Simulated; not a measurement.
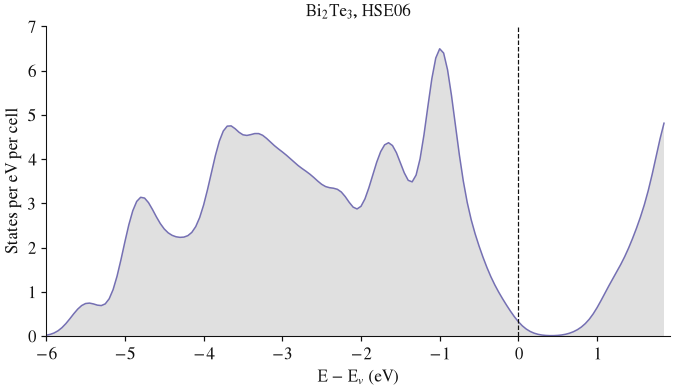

Density of states. Energies are counted from the top of the valence band. The curve is built from the levels of the k mesh with Gaussians 0.4 eV wide, which also blur the band edges.

System: Bi2Te3, space group R-3m, 5 atoms in the cell, tetradymite type.

```
Bi Te
1.0
     2.19572    1.26770   10.45363
    -2.19572    1.26770   10.45363
     0.00000   -2.53540   10.45363
Bi Te
2 3
Cartesian
  0.0000 0.0000 12.4929
  0.0000 0.0000 18.8680
  0.0000 0.0000 6.6985
  0.0000 0.0000 24.6624
  0.0000 0.0000 0.0000
```

Computed with an electronic-structure code: DFT, HSE06, plane waves, PAW, no spin polarisation, 4×4×4 k mesh, 420 eV cutoff.

Metal or insulator, going by the density of states?

There is a gap; over the k points computed it is 0.84 eV (direct among those points).

Where is the tallest peak of the filled states in the window?

Within the window shown, the tallest peak of the filled states lies 1.0 eV under the valence-band top, at about 6.5 states per eV and cell.

Spin-orbit coupling is left out, which matters for Bi and Te.

Timing: the HSE06 single point behind this (5 atoms in its input) took 55 s of wall time on one NVIDIA H100 GPU, with 2 threads of AMD EPYC 7R13 (Zen 3). The host was shared, and the program was a development build.
